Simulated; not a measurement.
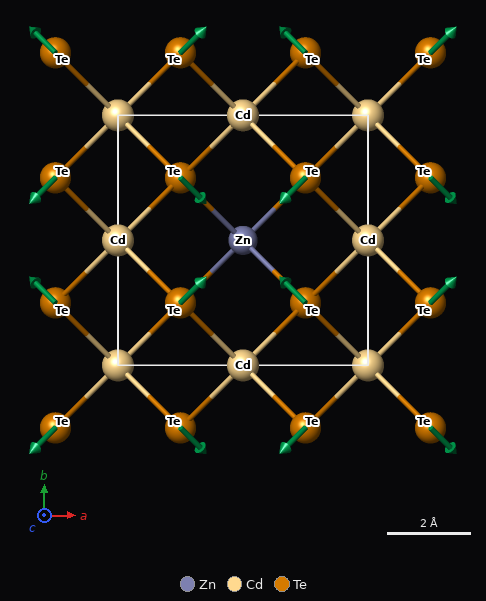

A relaxation of a crystal of ZnCd3Te4 (a generated structure, set up in P-43m) (coarse preliminary run). The starting structure is drawn; green arrows show the displacements (the part carried along by the change of the cell is left out), magnified 10 times.

A ball-and-stick model of the cell of the calculation, seen along the c axis.

Level of theory: DFT PBE, scalar-relativistic, plane waves, PAW. Set-up: plane-wave cutoff 420 eV; k-point mesh 4 × 4 × 4; occupations gaussian; smearing width 0.1 eV; no spin polarisation; cell and atoms relaxed; force threshold 0.04 eV/Å; at most 70 steps.

Q: What happened in the run?

A: Over 3 accepted moves (4 points after the start) the energy falls by 238 meV per atom. The largest force component goes from 0.75 to 0.023 eV/Å. Pressure: 12.79 GPa at the start and 0.09 GPa at the end. The SCF was repeated once at an unchanged geometry on a basis and grid sized afresh for the cell, which shifted the energy by 1.4 meV per atom at most. The largest moves relative to the cell, 0.11 Å, are those of Te atoms. Zn and Cd stay in place. The drawn cell changes as follows: a = b = c 6.082 → 6.502 Å (+6.9 %); the volume changes by +22.2 %. Some distances before and after: Cd–Te 2.633 → 2.854 Å, Te–Zn 2.633 → 2.705 Å. Among the angles between lasting bonds that change: Te–Cd–Te 109.5° → 113.7°, Cd–Te–Cd 109.5° → 107.3°, Zn–Te–Cd 109.5° → 111.6°. The space group stays P-43m (No. 215).

Time and hardware: the PBE cell relaxation behind this (8 atoms in its input) took 96 s (wall time) on one thread of Intel Xeon at 2.7 GHz, with a peak memory of 0.6 GiB. Command: `dft run input.yaml --threads 1 --pin off --max-ram 2560MiB --backend cpu --events-out ev --progress --plain --runs-dir out`. The host was shared, and the program was a development build.
